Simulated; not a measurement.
Structure of ThSi2:

```
Th Si
1.0
     4.14088    0.00000    0.00000
     0.00000    4.14088    0.00000
     0.00000    0.00000   14.43983
Th Si
4 8
Direct
  0.00000 0.00000 0.00000
  0.00000 0.50000 0.25000
  0.50000 0.50000 0.50000
  0.50000 0.00000 0.75000
  0.00000 0.00000 0.41666
  0.50000 0.00000 0.16666
  0.50000 0.00000 0.33334
  0.50000 0.50000 0.08334
  0.50000 0.50000 0.91666
  0.00000 0.50000 0.66666
  0.00000 0.50000 0.83334
  0.00000 0.00000 0.58334
```

It is based on the end point of a relaxation at fixed volume with DFT PBE, scalar-relativistic, plane waves, PAW.

**Predict radii and indices of the first 6 visible rings (3 % of the strongest or more) for λ = 0.7107 Å and a flat detector at 280 mm.**

```csv
ring,radius,2θ (°),d (Å),hkl
1,50.6 mm,10.24,3.98,101
2,55.9 mm,11.30,3.61,004
3,64.6 mm,13.00,3.14,103
4,75.3 mm,15.05,2.71,112
5,87.0 mm,17.26,2.37,105
6,100.6 mm,19.77,2.07,200
```

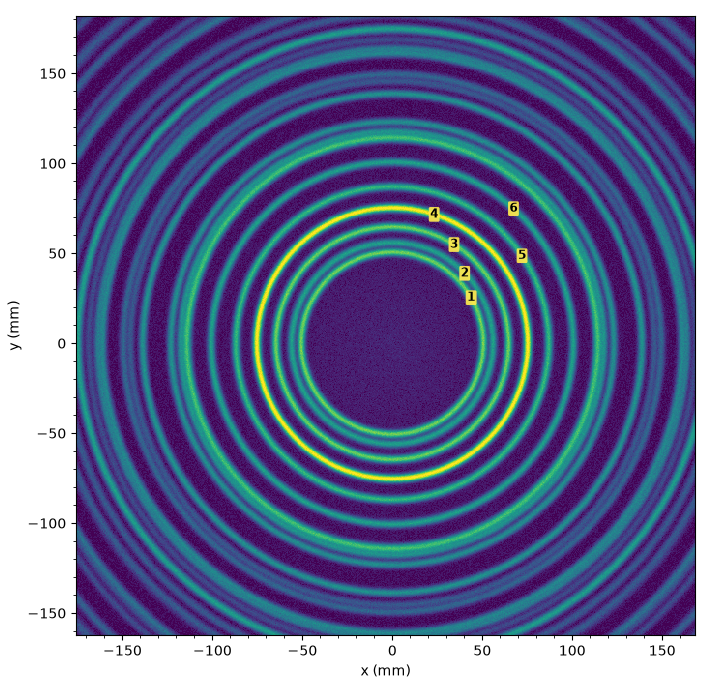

Simulated X-ray powder rings on a flat area detector normal to the beam: λ = 0.7107 Å, sample-to-detector distance 280 mm, axes in mm from the beam centre, for a fine-grained powder without texture. Kinematic intensities with B = 0.3 Å² for all atoms, without absorption; brightness goes as intensity to the power 0.5, clipped at the top, with counting noise. Reflections closer than the ring width show as one ring. The numbers mark the rings of the table.

Timing: the PBE fixed-volume relaxation behind this (6 atoms in its input) took 4.3 s on 8 threads (processor not recorded). Command: `dft run input.yaml --threads 8 --pin off --max-ram 12288MiB --backend cpu --events-out ev --progress --plain --runs-dir out`. The program was a development build.
